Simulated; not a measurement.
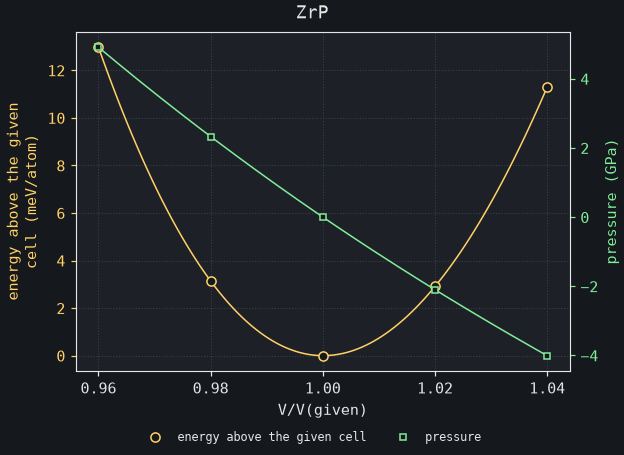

**Figure.** Energy above the given cell and pressure against V/V(given) for ZrP, space group P6_3/mmc (No. 194) (cell built by us, not taken from a database).

V(given) is 21.84 Å³/atom.

A third-order Birch–Murnaghan fit gives V0 = 21.84 Å³/atom, B0 = 111 GPa and B′ = 4.0. The energy above the given cell is 12.97 meV/atom at V/V(given) 0.96 and 11.30 meV/atom at 1.04; the lowest computed point is at V/V(given) 1.00 (0.00 meV/atom), and no other minimum shows among the points. The pressure falls from 4.913 GPa at V/V(given) 0.96 to −4.006 GPa at 1.04, and changes sign near 1.00. The solid is metallic at every point.

How it was computed, with an electronic-structure code: plane-wave density functional theory, PAW datasets, Gaussian smearing 0.05 eV: equation of state, the given cell scaled in volume with shape and atoms relaxed at each volume (as far as symmetry leaves them free); third-order Birch-Murnaghan fit. Level: PBEsol, no spin polarisation.

- PAW set: soft_2
- wave cutoff: 420 eV
- k mesh: 8×8×6

Cell as given: a = 4.434 Å, b = 4.434 Å, c = 5.131 Å, α = 90.00°, β = 90.00°, γ = 120.00°; 4 atoms.

Wall times with 4 atoms in the input, where recorded: PBEsol single point, 22 s; PBEsol fixed-volume relaxation (4 runs), 36 to 52 s each. They ran on 4 threads (processor not recorded). Each time covers all that its run computed. The program was a development build.
